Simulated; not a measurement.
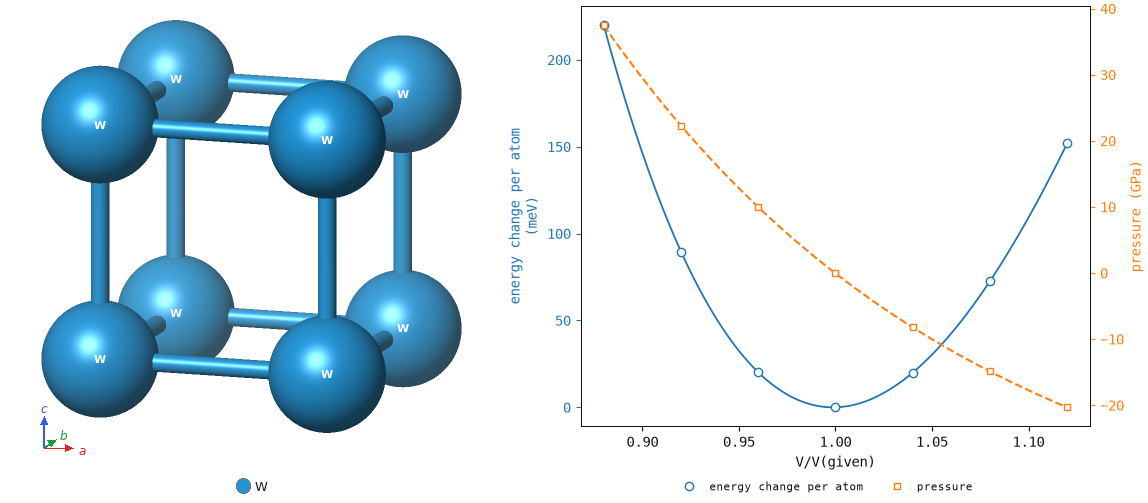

How it was computed, with an electronic-structure code: plane-wave DFT, scalar-relativistic PAW made under PBE with cores redone for the functional, no dispersion; the given relaxed cell is scaled uniformly, energy at zero smearing counts from the unscaled cell, pressure at the given Fermi-Dirac smearing is positive in compression. Level: PBEsol, no spin polarisation.

- wave cutoff: 420 eV
- smearing width: 0.1 eV
- k mesh: 14×14×14

Starting cell:
```
W
1.0
     2.60970    0.00000    0.00000
     0.00000    2.60970    0.00000
     0.00000    0.00000    2.60970
W
1
Direct
  0.00000 0.00000 0.00000
```

Figure. Energy change per atom and pressure against V/V(given) for W, space group Pm-3m (No. 221). The conventional cell is drawn beside the plot.

V(given) is 17.77 Å³/atom.

A third-order Birch–Murnaghan fit gives V0 = 17.75 Å³/atom, B0 = 226 GPa and B′ = 4.1. The energy change per atom is 220 meV at V/V(given) 0.88 and 152 meV at 1.12; the lowest computed point is at V/V(given) 1.00 (0 meV). The pressure falls from 37.45 GPa at V/V(given) 0.88 to −20.32 GPa at 1.12, and changes sign near 1.00.

Input of one of the runs behind the figure:
```
crystal:
  lattice:
    - [2.5744307948, 0.0, 0.0]
    - [0.0, 2.5744307948, 0.0]
    - [0.0, 0.0, 2.5744307948]
  atoms:
    - { symbol: W, position: [0.0, 0.0, 0.0] }
hamiltonian:
  xc: pbesol
  pseudopotentials:
    kind: paw
    paw:
      W: "pseudopotentials/W.paw"
basis:
  ecutwfc: 420
  fft_grid_basis: typed
kpoints:
  mp_grid: { grid: [14, 14, 14], shift: [0, 0, 0] }
magnetization:
  spin_polarized: false
scf:
  occupations: { method: fermi_dirac, width: 0.1 }
  lower_state_search: "off"
output:
  stress: true
  write_density: true
  write_potential: true
  elf: true
  volumetric_format: npy
```

Run times: 7 timed runs behind this (PBEsol equation of state) took 0.8 to 1.1 s of wall time each (median 0.84 s), on 2 threads of Arm Neoverse V2. The hosts were shared, so the times are rough. The program was a development build.
